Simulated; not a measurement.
# Dielectric response of LiH (110) films

How well do thin rocksalt LiH (110) films screen a perpendicular field?

Calculated with an electronic-structure code; plane-wave DFT, PBE, built-in PAW (set soft_1); PAW set soft_1, in the first sound run; inputs show where later runs differ.

## Step 1: Set-up

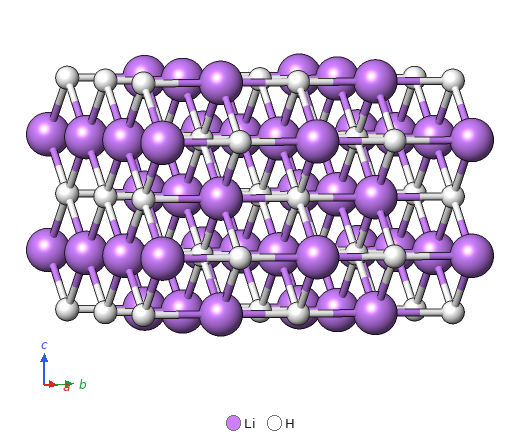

The cell as given, from the side, with the c axis up (lithium purple, hydrogen white). 3×2×1 cells are drawn. Some periodic images of atoms are drawn too.

The cell holds 10 atoms: 5 Li and 5 H. Its edges and angles: a = 2.885 Å, b = 4.080 Å, c = 23.770 Å, α = 90.0°, β = 90.0°, γ = 90.0°. It derives from LiH (rocksalt LiH). Vacuum lies along c.

## Step 2: Relaxing the film, 10 atoms, units 5

The structure is relaxed first, because levels and dipoles at a surface follow the positions of the outer atoms.

input.yaml reads:

```yaml
crystal:
  lattice:
    - [2.88499567, 0.0, 0.0]
    - [0.0, 4.08, 0.0]
    - [0.0, 0.0, 23.7699913345]
  atoms:
    - { symbol: Li, position: [0.5, 0.5, 0.3786286614] }
    - { symbol: H, position: [0.5, 0.0, 0.3786286614] }
    - { symbol: Li, position: [0.0, 0.0, 0.4393143307] }
    - { symbol: H, position: [0.0, 0.5, 0.4393143307] }
    - { symbol: Li, position: [0.5, 0.5, 0.5] }
    - { symbol: H, position: [0.5, 0.0, 0.5] }
    - { symbol: Li, position: [0.0, 0.0, 0.5606856693] }
    - { symbol: H, position: [0.0, 0.5, 0.5606856693] }
    - { symbol: Li, position: [0.5, 0.5, 0.6213713386] }
    - { symbol: H, position: [0.5, 0.0, 0.6213713386] }
kpoints:
  mp_grid: { grid: [10, 6, 1] }
hamiltonian:
  xc: pbe
  pseudopotentials: { kind: paw, paw: { folder: soft_1 } }
scf:
  occupations: { method: fixed }
  convergence: { dr2_threshold: 1.0e-09 }
efield:
  axis: 3
  dipole_correction: true
  ramp_position: 0.97
  ramp_width: 0.06
relax:
  f_tol: 0.003
  max_steps: 100
output:
  write_potential: true
  write_density: true
  volumetric_format: npy
```

Launch:

```console
$ dft run input.yaml --threads 4 --pin off --max-ram 8192MiB --backend cpu --events-out ev --progress --plain --runs-dir out
```

Numbers of over 12 decimals in the logs are rounded to 6 here.

The program printed:

```text
Engine: dft, aarch64-unknown-linux-gnu
Pseudopotentials: kind: paw
Pseudopotential: Li, paw, valence charge 3, recommended cutoff 420 eV (normal), soft_1/Li.paw
Pseudopotential: H, paw, valence charge 1, recommended cutoff 420 eV (normal), soft_1/H.paw
Functional definition: PBE
  parameter kappa = 0.804
  parameter beta = 0.066725
  exchange = pbe_x(kappa = kappa, mu = beta*pi^2/3)
  correlation = pbe_c(beta = beta)
Crystal: 10 atoms, lattice volume = 279.791 Å³
Basis set: ecut = 420 eV, 5463 PW (Γ), exchange–correlation on 40×60×320 points (8 copies of the dense FFT grid, shifted against one another)
Bands: 20, of which v1, the nominal top of the filled ones, is band 10 counted from 1 (9 counted from 0)
Symmetry: 4 space group operations
k-points: 24 of 60
Non-local potential: Li, projectors of the file, l = 0: 3, l = 1: 2, l = 2: 1
Non-local potential: H, projectors of the file, l = 0: 2, l = 1: 1
PAW form: soft (Blöchl's): semilocal exchange-correlation on the pseudo side does not see the compensation charge
PAW one-centre angular grid: Li, 110 points (default); XC on 96 Gauss nodes
PAW one-centre angular grid: H, 110 points (default); XC on 64 Gauss nodes
Initial density: superposition of atomic densities (neutral atoms: chi_scale 0, normalization atom)
Initial wavefunctions: pseudopotential atomic-orbital guess
Functional: x = pbe(κ = 0.804, μ = 0.219515), c = pbe(β = 0.066725)
SCF iter   1: F=—  HF=-1108.572030 eV  |F-HF|=—  |Δ(HF+E_count)|=         —  Δρ=3.85e-2  dr2=7.03e0  ethr=3.10e-3  p=0.000 e·Å  D=1.72e-14 V/Å  ΔV_dip=-0.00 eV  dr2_dipole=3.25e-8  V_vac-E_F(+/−)=10.46/10.46 eV  ⟨swp⟩=5.4  Hψ=2323  notcnv=0  defer=168
efield: sawtooth ramp at fractional position 0.9700 (set: `efield.ramp_position`, or a place that a band, a saddle search or an elastic batch's reference lends), width 0.0600; the density the first Hamiltonian is built on has a dipole p = 0.000 e·Å; the dipole correction subtracts the counter field D = 1.72e-14 V/Å, which shifts the + side's vacuum level by -0.00 eV against the − side's; the planar-averaged density in the ramp window peaks in size at 1.2e-6 e/Å³
preconditioner: auto → Resta (q_TF=auto, 1.758 Å⁻¹)  ε∞=1.5  [insulator: Δε(μ)=3.182 eV  Ē_g=10.075 eV  n_scr=26 (ndim 8)  ℏωp=7.0 eV  f_vac=0.540  ε∞_Penn≈1.5  vacuum switching on, ρ_ref=7.4e-3 e/Å³]
SCF iter   2: F=—  HF=-1106.000574 eV  |F-HF|=—  |Δ(HF+E_count)|=    2.57e0  Δρ=1.35e-2  dr2=8.78e-1  ethr=3.10e-3  p=-0.000 e·Å  D=-6.83e-5 V/Å  ΔV_dip=0.00 eV  dr2_dipole=4.85e-8  V_vac-E_F(+/−)=6.19/6.18 eV  ⟨swp⟩=2.5  Hψ=924  notcnv=0  defer=165
density mixer auto → msr1: gapped (density of states about μ 0.00 of a free-electron gas's, 26 screened modes)
SCF iter   3: F=—  HF=-1105.743374 eV  |F-HF|=—  |Δ(HF+E_count)|=   2.57e-1  Δρ=2.90e-3  dr2=1.70e-2  ethr=3.10e-3  p=0.000 e·Å  D=9.54e-5 V/Å  ΔV_dip=-0.00 eV  dr2_dipole=1.11e-7  V_vac-E_F(+/−)=4.11/4.11 eV  ⟨swp⟩=2.2  Hψ=751  notcnv=0  defer=161
SCF iter   4: F=—  HF=-1105.753854 eV  |F-HF|=—  |Δ(HF+E_count)|=   1.05e-2  Δρ=9.65e-4  dr2=2.47e-3  ethr=8.48e-5  p=-0.000 e·Å  D=-8.01e-5 V/Å  ΔV_dip=0.00 eV  dr2_dipole=7.56e-8  V_vac-E_F(+/−)=4.04/4.04 eV  ⟨swp⟩=2.2  Hψ=654  notcnv=0  defer=192
SCF iter   5: F=—  HF=-1105.756490 eV  |F-HF|=—  |Δ(HF+E_count)|=   2.64e-3  Δρ=9.17e-5  dr2=8.77e-5  ethr=1.24e-5  p=0.000 e·Å  D=1.42e-4 V/Å  ΔV_dip=-0.00 eV  dr2_dipole=2.41e-7  V_vac-E_F(+/−)=3.96/3.97 eV  ⟨swp⟩=2.9  Hψ=634  notcnv=0  defer=192
SCF iter   6: F=—  HF=-1105.756530 eV  |F-HF|=—  |Δ(HF+E_count)|=   4.06e-5  Δρ=2.99e-5  dr2=1.46e-5  ethr=4.38e-7  p=-0.000 e·Å  D=-2.36e-4 V/Å  ΔV_dip=0.01 eV  dr2_dipole=6.73e-7  V_vac-E_F(+/−)=3.94/3.94 eV  ⟨swp⟩=2.0  Hψ=587  notcnv=0  defer=185
SCF iter   7: F=—  HF=-1105.756526 eV  |F-HF|=—  |Δ(HF+E_count)|=   4.22e-6  Δρ=7.83e-6  dr2=8.09e-7  ethr=7.28e-8  p=0.000 e·Å  D=1.00e-4 V/Å  ΔV_dip=-0.00 eV  dr2_dipole=1.17e-7  V_vac-E_F(+/−)=3.94/3.95 eV  ⟨swp⟩=2.0  Hψ=456  notcnv=0  defer=155
SCF iter   8: F=—  HF=-1105.756531 eV  |F-HF|=—  |Δ(HF+E_count)|=   5.27e-6  Δρ=3.48e-6  dr2=9.82e-8  ethr=4.04e-9  p=-0.000 e·Å  D=-3.98e-5 V/Å  ΔV_dip=0.00 eV  dr2_dipole=1.87e-8  V_vac-E_F(+/−)=3.95/3.95 eV  ⟨swp⟩=2.0  Hψ=557  notcnv=0  defer=111
SCF iter   9: F=—  HF=-1105.756531 eV  |F-HF|=—  |Δ(HF+E_count)|=   6.93e-8  Δρ=1.03e-6  dr2=6.96e-9  ethr=4.91e-10  p=-0.000 e·Å  D=-1.11e-5 V/Å  ΔV_dip=0.00 eV  dr2_dipole=1.46e-9  V_vac-E_F(+/−)=3.95/3.95 eV  ⟨swp⟩=2.0  Hψ=513  notcnv=0  defer=115
SCF iter  10: F=-1105.756531 eV  HF=-1105.756531 eV  |F-HF|=1.98e-10  |Δ(HF+E_count)|=   1.12e-8  Δρ=1.74e-7  dr2=2.04e-10  ethr=5.00e-12  p=-0.000 e·Å  D=-1.90e-6 V/Å  ΔV_dip=0.00 eV  dr2_dipole=4.15e-11  V_vac-E_F(+/−)=3.95/3.95 eV  ⟨swp⟩=7.5  Hψ=1810  notcnv=0
SCF 1 converged in 10 iterations: F = -1105.756531 eV  dr2 = 2.04e-10
  greatest PAW one-centre occupation: 1.000 electrons in one spin orbital (limit 2), on the Li atom at site 0 (counted from 0), in its partial waves of l = 0
relax step   1: F+E_penalty+E_count = -1105.75653146 eV  Δ(F+E_penalty+E_count) = +0.000e0 eV  max|allowed force component| = 5.177e-1 eV/Å  Δτ_max = 0.0000 Å  (10 SCF iters, accepted)
Initial density: handed on by an earlier stage of this run
Initial wavefunctions: those handed on with the density
iter 1 solved again at ethr=2.25e-4 eV; its pass at ethr=3.10e-3 eV (dr2=4.50e-2 eV) is discarded
SCF iter   1: F=—  HF=-1105.865390 eV  |F-HF|=—  |Δ(HF+E_count)|=         —  Δρ=2.91e-3  dr2=4.69e-2  ethr=2.25e-4  p=-0.000 e·Å  D=-1.90e-6 V/Å  ΔV_dip=0.00 eV  dr2_dipole=1.48e-10  V_vac-E_F(+/−)=3.97/3.97 eV  ⟨swp⟩=1.0  Hψ=2226  notcnv=0  defer=168
efield: sawtooth ramp at fractional position 0.9700 (set: `efield.ramp_position`, or a place that a band, a saddle search or an elastic batch's reference lends), width 0.0600; the density the first Hamiltonian is built on has a dipole p = -0.000 e·Å; the dipole correction subtracts the counter field D = -1.90e-6 V/Å, which shifts the + side's vacuum level by +0.00 eV against the − side's; the planar-averaged density in the ramp window peaks in size at 3.7e-6 e/Å³
preconditioner: auto → Resta (q_TF=auto, 1.758 Å⁻¹)  ε∞=1.7  [insulator: Δε(μ)=2.991 eV  Ē_g=8.221 eV  n_scr=26 (ndim 8)  ℏωp=7.0 eV  f_vac=0.631  ε∞_Penn≈1.7  vacuum switching on, ρ_ref=4.9e-3 e/Å³]
SCF iter   2: F=—  HF=-1105.862178 eV  |F-HF|=—  |Δ(HF+E_count)|=   3.21e-3  Δρ=1.27e-3  dr2=6.57e-3  ethr=2.25e-4  p=0.000 e·Å  D=2.21e-6 V/Å  ΔV_dip=-0.00 eV  dr2_dipole=2.22e-12  V_vac-E_F(+/−)=4.23/4.23 eV  ⟨swp⟩=2.0  Hψ=546  notcnv=0  defer=188  κ⁻¹=1.0e0(r=1)
[...]
SCF iter   4: F=—  HF=-1105.886374 eV  |F-HF|=—  |Δ(HF+E_count)|=   6.46e-5  Δρ=1.44e-4  dr2=4.06e-5  ethr=3.85e-6  p=-0.000 e·Å  D=-1.80e-7 V/Å  ΔV_dip=0.00 eV  dr2_dipole=2.76e-12  V_vac-E_F(+/−)=4.07/4.07 eV  ⟨swp⟩=2.1  Hψ=550  notcnv=0  defer=191  κ⁻¹=6.4e-4(r=3)
SCF iter   5: F=—  HF=-1105.886376 eV  |F-HF|=—  |Δ(HF+E_count)|=   2.08e-6  Δρ=1.72e-5  dr2=1.32e-6  ethr=2.03e-7  p=-0.000 e·Å  D=-1.11e-6 V/Å  ΔV_dip=0.00 eV  dr2_dipole=1.88e-12  V_vac-E_F(+/−)=4.08/4.08 eV  ⟨swp⟩=1.4  Hψ=425  notcnv=0  defer=150  κ⁻¹=2.1e-5(r=4)
SCF iter   6: F=—  HF=-1105.886380 eV  |F-HF|=—  |Δ(HF+E_count)|=   4.14e-6  Δρ=6.20e-6  dr2=6.60e-8  ethr=6.60e-9  p=-0.000 e·Å  D=-4.63e-7 V/Å  ΔV_dip=0.00 eV  dr2_dipole=6.38e-13  V_vac-E_F(+/−)=4.08/4.08 eV  ⟨swp⟩=2.0  Hψ=576  notcnv=0  defer=111  κ⁻¹=5.0e-7(r=5)
SCF iter   7: F=—  HF=-1105.886380 eV  |F-HF|=—  |Δ(HF+E_count)|=   1.41e-7  Δρ=1.47e-6  dr2=6.06e-9  ethr=3.30e-10  p=-0.000 e·Å  D=-8.89e-7 V/Å  ΔV_dip=0.00 eV  dr2_dipole=3.78e-13  V_vac-E_F(+/−)=4.08/4.08 eV  ⟨swp⟩=2.0  Hψ=521  notcnv=0  defer=129  κ⁻¹=9.5e-9(r=6)
SCF iter   8: F=-1105.886380 eV  HF=-1105.886380 eV  |F-HF|=1.69e-10  |Δ(HF+E_count)|=  6.44e-10  Δρ=2.12e-7  dr2=1.39e-10  ethr=5.00e-12  p=-0.000 e·Å  D=-5.97e-7 V/Å  ΔV_dip=0.00 eV  dr2_dipole=9.37e-14  V_vac-E_F(+/−)=4.08/4.08 eV  ⟨swp⟩=7.1  Hψ=1774  notcnv=0
SCF 3 converged in 8 iterations: F = -1105.886380 eV  dr2 = 1.39e-10
relax step   3: F+E_penalty+E_count = -1105.88637987 eV  Δ(F+E_penalty+E_count) = -1.781e-2 eV  max|allowed force component| = 1.056e-1 eV/Å  Δτ_max = 0.1481 Å  (8 SCF iters, accepted)
[...]
relax step   4: F+E_penalty+E_count = -1105.89075123 eV  Δ(F+E_penalty+E_count) = -4.371e-3 eV  max|allowed force component| = 1.005e-2 eV/Å  Δτ_max = 0.0418 Å  (7 SCF iters, accepted)
SCF iter   1: F=—  HF=-1105.890816 eV  |F-HF|=—  |Δ(HF+E_count)|=         —  Δρ=1.30e-4  dr2=6.61e-5  ethr=4.40e-6  p=0.000 e·Å  D=3.96e-8 V/Å  ΔV_dip=-0.00 eV  dr2_dipole=1.64e-13  V_vac-E_F(+/−)=4.19/4.19 eV  ⟨swp⟩=2.2  Hψ=975  notcnv=0  defer=191
efield: sawtooth ramp at fractional position 0.9700 (set: `efield.ramp_position`, or a place that a band, a saddle search or an elastic batch's reference lends), width 0.0600; the density the first Hamiltonian is built on has a dipole p = 0.000 e·Å; the dipole correction subtracts the counter field D = 3.96e-8 V/Å, which shifts the + side's vacuum level by -0.00 eV against the − side's; the planar-averaged density in the ramp window peaks in size at 4.2e-6 e/Å³
preconditioner: auto → Resta (q_TF=auto, 1.758 Å⁻¹)  ε∞=1.7  [insulator: Δε(μ)=2.970 eV  Ē_g=8.187 eV  n_scr=26 (ndim 8)  ℏωp=7.0 eV  f_vac=0.625  ε∞_Penn≈1.7  vacuum switching on, ρ_ref=4.9e-3 e/Å³]
SCF iter   2: F=—  HF=-1105.890801 eV  |F-HF|=—  |Δ(HF+E_count)|=   1.49e-5  Δρ=5.49e-5  dr2=9.25e-6  ethr=3.30e-7  p=-0.000 e·Å  D=-9.40e-8 V/Å  ΔV_dip=0.00 eV  dr2_dipole=3.71e-14  V_vac-E_F(+/−)=4.19/4.19 eV  ⟨swp⟩=1.1  Hψ=677  notcnv=0  defer=91  κ⁻¹=1.0e0(r=1)
density mixer auto → broyden: gapped, where msr1 would fit the directions that read negative (density of states about μ 0.01 of a free-electron gas's, 26 screened modes)
SCF iter   3: F=—  HF=-1105.890799 eV  |F-HF|=—  |Δ(HF+E_count)|=   2.32e-6  Δρ=8.76e-6  dr2=1.30e-7  ethr=4.62e-8  p=0.000 e·Å  D=2.77e-9 V/Å  ΔV_dip=-0.00 eV  dr2_dipole=3.22e-14  V_vac-E_F(+/−)=4.19/4.19 eV  ⟨swp⟩=2.0  Hψ=507  notcnv=0  defer=96  κ⁻¹=2.1e-2(r=2)
SCF iter   4: F=—  HF=-1105.890804 eV  |F-HF|=—  |Δ(HF+E_count)|=   5.44e-6  Δρ=2.80e-6  dr2=1.59e-8  ethr=6.48e-10  p=-0.000 e·Å  D=-6.92e-8 V/Å  ΔV_dip=0.00 eV  dr2_dipole=3.56e-15  V_vac-E_F(+/−)=4.19/4.19 eV  ⟨swp⟩=2.3  Hψ=487  notcnv=0  defer=77  κ⁻¹=4.8e-4(r=3)
SCF iter   5: F=-1105.890804 eV  HF=-1105.890804 eV  |F-HF|=3.70e-9  |Δ(HF+E_count)|=   1.41e-8  Δρ=3.63e-7  dr2=4.85e-10  ethr=5.00e-12  p=-0.000 e·Å  D=-3.78e-8 V/Å  ΔV_dip=0.00 eV  dr2_dipole=2.68e-15  V_vac-E_F(+/−)=4.19/4.19 eV  ⟨swp⟩=5.9  Hψ=1979  notcnv=0
SCF 5 converged in 5 iterations: F = -1105.890804 eV  dr2 = 4.85e-10
relax step   5: F+E_penalty+E_count = -1105.89080446 eV  Δ(F+E_penalty+E_count) = -5.323e-5 eV  max|allowed force component| = 8.117e-4 eV/Å  Δτ_max = 0.0030 Å  (5 SCF iters, accepted)
NSCF: frozen V_eff on 24 k-points
the band table was solved once a step of the walk had ended and its energy, with any forces and stress, was formed, with the checks that follow a solve (4394 applications of the Hamiltonian). They found nothing against the state; the energy, forces and stress were not computed again (output.eigenvalues in the input reference)
SCF converged after 5 iterations
Stability not checked: this state was not tested for a lower state beside it, because the mixer in use, unlike msr1, does not test its closes by its own steps (another_mixer; see scf.mixing.algorithm and scf.lower_state_search)
Free energy (F): -1105.890804 eV
Harris-Foulkes:  -1105.890804 eV  (|F-HF|=3.70e-9)
Internal energy: -1105.890804 eV  (E = F + TS)
E sigma→0 (E₀):  -1105.890804 eV
Fermi energy:    -2.658048 eV
Dipole field:    D = -0.000000 V/Å  (p = -0.000000 e·Å, saw-weighted, corrected)
Work function:   Φ+ = 4.1938 eV   Φ− = 4.1938 eV
Levels:          The Fermi level and band energies are counted from a zero that moves with the ramp; work functions are not
--- Per-component energies (eV) ---
  E_band       = -525.158682
  E_kinetic    = 148.777076
  E_local      = -6833.876178  (includes V_loc(G=0)·N_el)
  E_nonlocal   = -95.233009
  E_hartree    = 3231.498845
  E_xc         = -90.045666
  E_vxc        = -116.268857  (∫ρ·V_xc dr)
  E_paw        = -123.507381  (= ΣΔE_a)
  E_vpaw       = -91.551783  (= ΣTr[D̂ρ^β])
  E_aug_tail   = -0.003081  (compensation charges beyond the density's cutoff)
  E_efield     = 0.000000  (sawtooth field / dipole correction)
  E_vefield    = -0.000000  (∫n·V_field dr)
  E_ewald      = 2656.498590
  E_smearing   = -0.000000  (= −TS)
  E_closure    = -0.000000  (closes the sum)
  Σ components = -1105.890804   (vs F -1105.890804, Δ=0.00e0)
--- Forces (eV/Å), atoms counted from 1 ---
  atom   1  Li     0.00000000     0.00000000    -0.00081167
  atom   2  H      0.00000000     0.00000000    -0.00024108
  atom   3  Li     0.00000000     0.00000000     0.00013489
  atom   4  H      0.00000000     0.00000000     0.00034160
  atom   5  Li     0.00000000     0.00000000     0.00000009
  atom   6  H      0.00000000     0.00000000    -0.00000038
  atom   7  Li     0.00000000     0.00000000    -0.00013403
  atom   8  H      0.00000000     0.00000000    -0.00034150
  atom   9  Li     0.00000000     0.00000000     0.00081164
  atom  10  H      0.00000000     0.00000000     0.00024059
  max |Σ_I F_I| component: 1.45e-7 eV/Å
--- Band table (eV; the first three rows and the last of 24) ---
  k-point 0: bands = [... 6 lower, -6.9195, -5.1109, -3.9090, -3.2048, 0.3600, 0.6949, 0.7147, 1.6769, ... 6 higher]
  k-point 1: bands = [... 6 lower, -6.8027, -5.0783, -4.1902, -4.0380, 0.3985, 0.5195, 1.6903, 1.9432, ... 6 higher]
  k-point 2: bands = [... 6 lower, -6.4722, -5.4145, -4.9455, -4.8499, 0.4633, 0.6021, 2.3232, 2.6441, ... 6 higher]
  k-point 23: bands = [... 6 lower, -4.9625, -4.5326, -3.8038, -2.8217, 1.7640, 1.9650, 1.9999, 2.1093, ... 6 higher]
--- Relaxed structure (5 steps of the walk, 5 accepted, 0 SCFs on fresh bases) ---
  F+E_penalty+E_count = -1105.89080446 eV   max|allowed force component| = 8.117e-4 eV/Å
  atoms:
    - { symbol: Li, position: [0.5, 0.5, 0.387453] }
    - { symbol: H, position: [0.5, 0.0, 0.382872] }
    - { symbol: Li, position: [0.0, 0.0, 0.437040] }
    - { symbol: H, position: [0.0, 0.5, 0.439095] }
    - { symbol: Li, position: [0.5, 0.5, 0.500000] }
    - { symbol: H, position: [0.5, 0.0, 0.500000] }
    - { symbol: Li, position: [0.0, 0.0, 0.562960] }
    - { symbol: H, position: [0.0, 0.5, 0.560905] }
    - { symbol: Li, position: [0.5, 0.5, 0.612547] }
    - { symbol: H, position: [0.5, 0.0, 0.617128] }
```

Run time: 10 s. Hardware: 4 threads of Arm Neoverse V2, shared host; peak memory 0.47 GiB.

The steps of the relaxation:

| step | energy less that of the first step (eV) | largest force component (eV/Å) |
| --- | --- | --- |
| 1 | 0.0000 | 0.5177 |
| 2 | -0.1120 | 0.2399 |
| 3 | -0.1298 | 0.1056 |
| 4 | -0.1342 | 0.0100 |
| 5 | -0.1343 | 0.0008 |

Forces are held to the 4 operations that the run works with; a distortion that breaks them can't arise in this run.

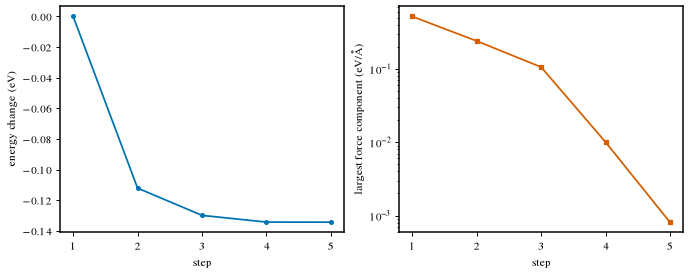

Energy and largest force along the relaxation.

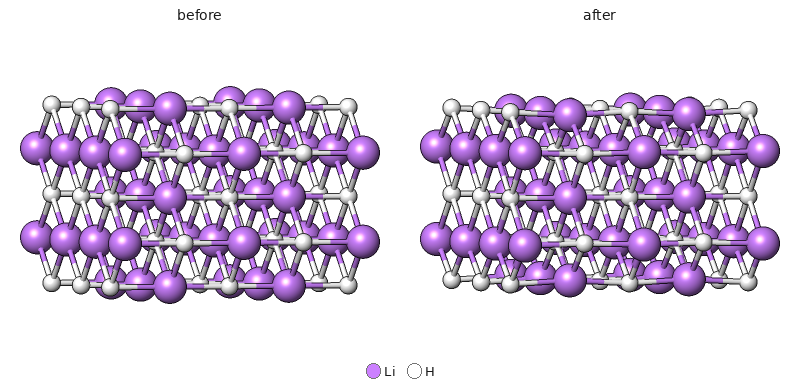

The structure before and after the relaxation, drawn at the same scale.

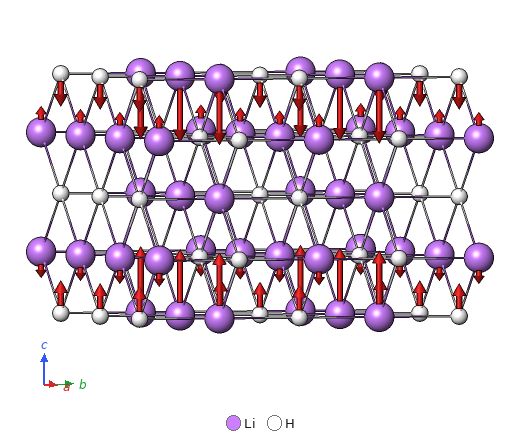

Displacements in the relaxation, exaggerated; the longest in the cell stands for 0.21 Å. 3×2×1 cells are drawn. Some periodic images of atoms are drawn too.

The atoms that moved most (Å):

| atom | dx | dy | dz | length |
| --- | --- | --- | --- | --- |
| Li1 | 0.000 | 0.000 | 0.210 | 0.210 |
| Li9 | 0.000 | 0.000 | -0.210 | 0.210 |
| H2 | 0.000 | 0.000 | 0.101 | 0.101 |
| H10 | 0.000 | 0.000 | -0.101 | 0.101 |
| Li3 | 0.000 | 0.000 | -0.054 | 0.054 |
| Li7 | 0.000 | 0.000 | 0.054 | 0.054 |
| H4 | 0.000 | 0.000 | -0.005 | 0.005 |
| H8 | 0.000 | 0.000 | 0.005 | 0.005 |

The relaxed structure:

```cif
data_structure
_symmetry_space_group_name_H-M 'P 1'
_symmetry_Int_Tables_number 1
_cell_length_a 2.8850
_cell_length_b 4.0800
_cell_length_c 23.7700
_cell_angle_alpha 90.000
_cell_angle_beta 90.000
_cell_angle_gamma 90.000
_cell_volume 279.79
loop_
_atom_site_label
_atom_site_type_symbol
_atom_site_fract_x
_atom_site_fract_y
_atom_site_fract_z
_atom_site_occupancy
Li1 Li 0.50000 0.50000 0.38745 1
H2 H 0.50000 0.00000 0.38287 1
Li3 Li 0.00000 0.00000 0.43704 1
H4 H 0.00000 0.50000 0.43909 1
Li5 Li 0.50000 0.50000 0.50000 1
H6 H 0.50000 0.00000 0.50000 1
Li7 Li 0.00000 0.00000 0.56296 1
H8 H 0.00000 0.50000 0.56091 1
Li9 Li 0.50000 0.50000 0.61255 1
H10 H 0.50000 0.00000 0.61713 1
```

Numbers from this step:

```yaml
gap_on_the_k_mesh: 2.970 eV
dipole_along_the_normal: -1.49e-7 e·Å
ionisation_energy_upper_face: 4.194 eV
electron_affinity_upper_face: 1.224 eV
```

(Part 1 of 5 ends here.)

[Logs are printed without paths, hosts, clocks, repeated set-up lines and the standing remarks that a program may print on its own settings, such as how far it seeks lower states.]

[Hosts, paths, dates, database ids (printed as entryN), source tags and the programs' standing remarks are cut or masked in the printed files.]

[Maps of the electrostatic potential energy from the program leave out the sawtooth potential of an applied field or a dipole correction, so their vacuum need not be flat; planar profiles and work functions include it.]
